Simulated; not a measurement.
# Calculations on SiC

### One mode

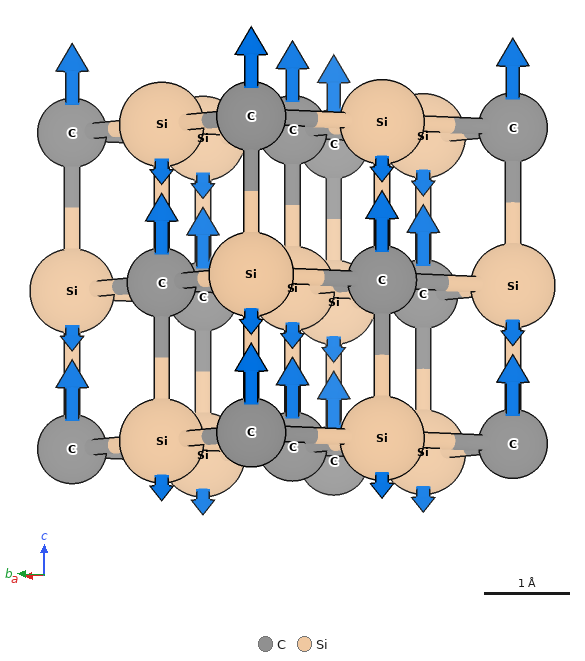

One vibrational mode of crystalline SiC (a generated structure) at a fixed volume at the zone centre. Displacements are drawn as blue arrows; their common scale and sign are arbitrary. A ball-and-stick model of the conventional cell (4 times the calculation's cell), seen from a free direction. Lengths and directions refer to the drawn axes.

The calculation used an electronic-structure code, DFT LDA, scalar-relativistic, plane waves, PAW.

Input file:
```yaml
crystal:
  lattice:
    - [0.0, 1.8783, 1.8783]
    - [1.8783, 0.0, 1.8783]
    - [1.8783, 1.8783, 0.0]
  atoms:
    - { symbol: C, position: [0.0, 0.0, 0.0] }
    - { symbol: Si, position: [0.5, 0.5, 0.5] }
basis:
  ecutwfc: 420
kpoints:
  mp_grid: { grid: [20, 20, 20] }
hamiltonian:
  xc: lda
scf:
  occupations: { method: fixed }
output:
  eigenvalues: true
phonons:
  method: dfpt
  dielectric: true
  rigid_motions: translations
  raman: true
  eigenvectors: true
```

Command:
```bash
dft run input.yaml --threads 1 --pin off --max-ram 2560MiB --backend cpu --events-out ev --progress --plain --runs-dir out
```

Frequencies are those without the non-analytic (LO–TO) term.

> Describe the mode and give its frequency.

This is the T₁u mode (triply degenerate; one member of the set is drawn) at 730 cm⁻¹, the only optical level, infrared-active by symmetry. The C sublattice moves against the Si sublattice, along c; it stretches short C–Si bonds (1.88 Å); the kinetic energy is shared as C 70 %, Si 30 %. Its infrared intensity is 120 (D/Å)²/amu for the set. The value is the transverse one; the longitudinal partner lies at 1116 cm⁻¹.

### Softest mode

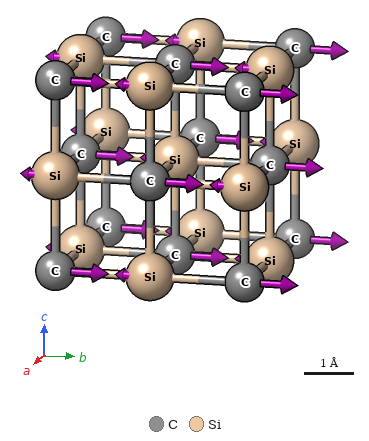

The lowest optical mode of a crystal of SiC (a generated structure) at a fixed volume, space group Fm-3m (No. 225), at the zone centre. Displacements are drawn as purple arrows; their common scale and sign are arbitrary. A ball-and-stick model of the conventional cell (4 times the calculation's cell), seen slightly off an axis. Lengths and directions refer to the drawn axes.

Level of theory: DFT LDA, scalar-relativistic, plane waves, PAW.

The input:
```yaml
crystal:
  lattice:
    - [0.0, 2.0115, 2.0115]
    - [2.0115, 0.0, 2.0115]
    - [2.0115, 2.0115, 0.0]
  atoms:
    - { symbol: C, position: [0.0, 0.0, 0.0] }
    - { symbol: Si, position: [0.5, 0.5, 0.5] }
basis:
  ecutwfc: 420
kpoints:
  mp_grid: { grid: [18, 18, 18] }
hamiltonian:
  xc: lda
scf:
  occupations: { method: fermi_dirac, width: 0.15 }
output:
  eigenvalues: true
phonons:
  method: dfpt
  eigenvectors: true
```

Launched with:
```bash
dft run input.yaml --threads 1 --pin off --max-ram 2560MiB --backend cpu --events-out ev --progress --plain --runs-dir out
```

The frequencies depend somewhat on the k-mesh and the smearing.

Is the structure stable against all modes at this point?

Yes: this softest mode has a real frequency, and so have all others here. That speaks for this wave vector alone: the rest of the zone isn't judged here. This is the T₁u mode (triply degenerate; one member of the set is drawn) at 50.7 meV, the only optical level, infrared-active by symmetry. The C sublattice moves against the Si sublattice, along b; it stretches short C–Si bonds (2.01 Å); the kinetic energy is shared as C 70 %, Si 30 %. In this calculation the crystal has no gap, so free carriers would screen its infrared response.

### Softest mode

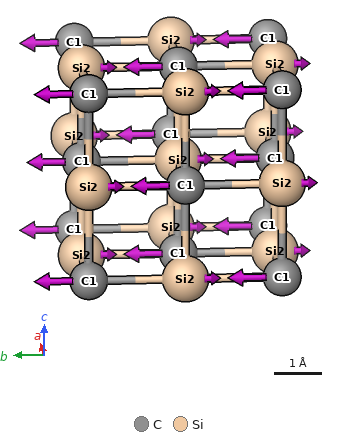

The lowest optical mode of a crystal of SiC (a generated structure) at a fixed volume, space group Fm-3m (No. 225), at the zone centre. The purple arrows give the relative displacements of the atoms. A ball-and-stick model of the conventional cell (4 times the calculation's cell), seen from a free direction. Lengths and directions refer to the drawn axes.

The calculation used DFT LDA, scalar-relativistic, plane waves, PAW.

Input file:
```yaml
crystal:
  lattice:
    - [0.0, 2.0645, 2.0645]
    - [2.0645, 0.0, 2.0645]
    - [2.0645, 2.0645, 0.0]
  atoms:
    - { symbol: C, position: [0.0, 0.0, 0.0] }
    - { symbol: Si, position: [0.5, 0.5, 0.5] }
basis:
  ecutwfc: 420
kpoints:
  mp_grid: { grid: [18, 18, 18] }
hamiltonian:
  xc: lda
scf:
  occupations: { method: fermi_dirac, width: 0.15 }
output:
  eigenvalues: true
phonons:
  method: dfpt
  eigenvectors: true
```

Command:
```bash
dft run input.yaml --threads 1 --pin off --max-ram 2560MiB --backend cpu --events-out ev --progress --plain --runs-dir out
```

The frequencies depend somewhat on the k-mesh and the smearing.

Question: Is the structure stable against all modes at this point?

Answer: Yes: this softest mode has a real frequency, and so have all others here. That speaks for this wave vector alone: the rest of the zone isn't judged here. This is the T₁u mode (triply degenerate; one member of the set is drawn) at 8.10 THz, the only optical level, infrared-active by symmetry. The C sublattice moves against the Si sublattice, along b; it stretches short C–Si bonds (2.06 Å); the kinetic energy is shared as C 70 %, Si 30 %. In this calculation the crystal has no gap, so free carriers would screen its infrared response.

Cost: 3 timed runs behind this (LDA phonon) took 28 s to 9.8 min of wall time each, on one thread of Intel Xeon at 2.5 GHz (Skylake/Cascade Lake). The hosts were shared, so the times are rough. The program was a development build.
